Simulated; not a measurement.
System: NaMgAs, space group P4/nmm (No. 129), 6 atoms in the cell.

```
Mg Na As
1.0
     4.42220    0.00000    0.00000
     0.00000    4.42220    0.00000
     0.00000    0.00000    7.26104
Mg Na As
2 2 2
Direct
  0.00000 0.00000 0.00000
  0.50000 0.50000 0.00000
  0.50000 0.00000 0.63839
  0.00000 0.50000 0.36161
  0.50000 0.00000 0.22429
  0.00000 0.50000 0.77571
```

DFT with PBE, PAW plane waves, no spin polarisation, 6×6×4 k mesh, 420 eV cutoff.

Predict the main features of the band structure. The path is Γ–X–M–Γ–Z–R–A–Z–X–R–M.

The material is gapped. The gap along this path is 0.87 eV, from the valence-band top between Γ and X to the conduction-band bottom at Γ; the smallest direct gap, at Γ, is only slightly larger at 0.88 eV. The top valence band spans 1.7 eV and the lowest conduction band 2.7 eV. The direct gaps are 4.17 eV at A, 1.97 eV at Z and 3.58 eV at X.

The structure was built from a prototype or by substitution, so it need not be a known phase. The atoms aren't at rest in this cell (largest force 0.4 eV/Å), so the relaxed material can differ.

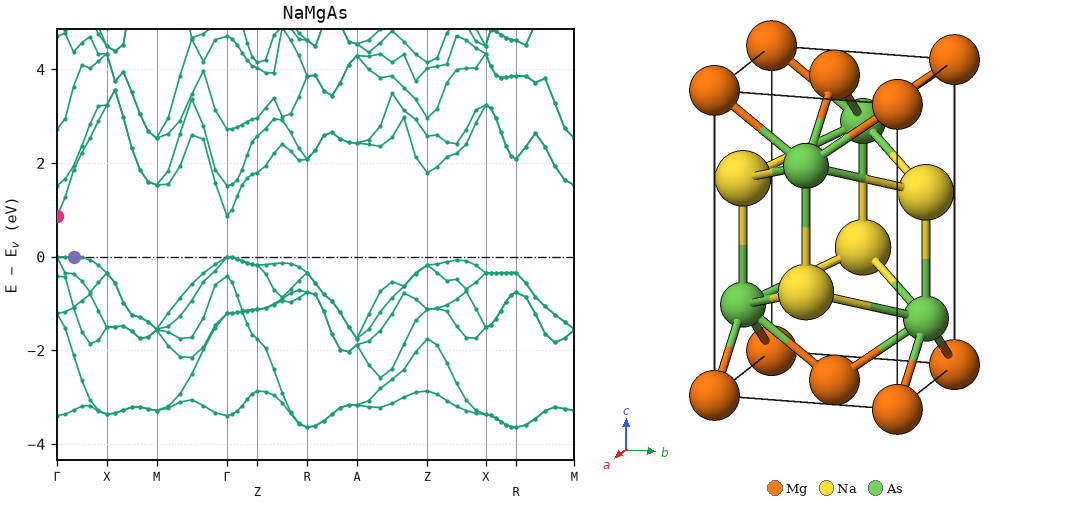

Band structure, beside the structure. Energies are counted from the top of the valence band. The path runs straight from each named point to the next. The path has few k points, so lines between them are rough.

Cost: the run behind this (6 atoms in its input) took 60 s (wall time) on one thread (processor not recorded). The program was a development build.
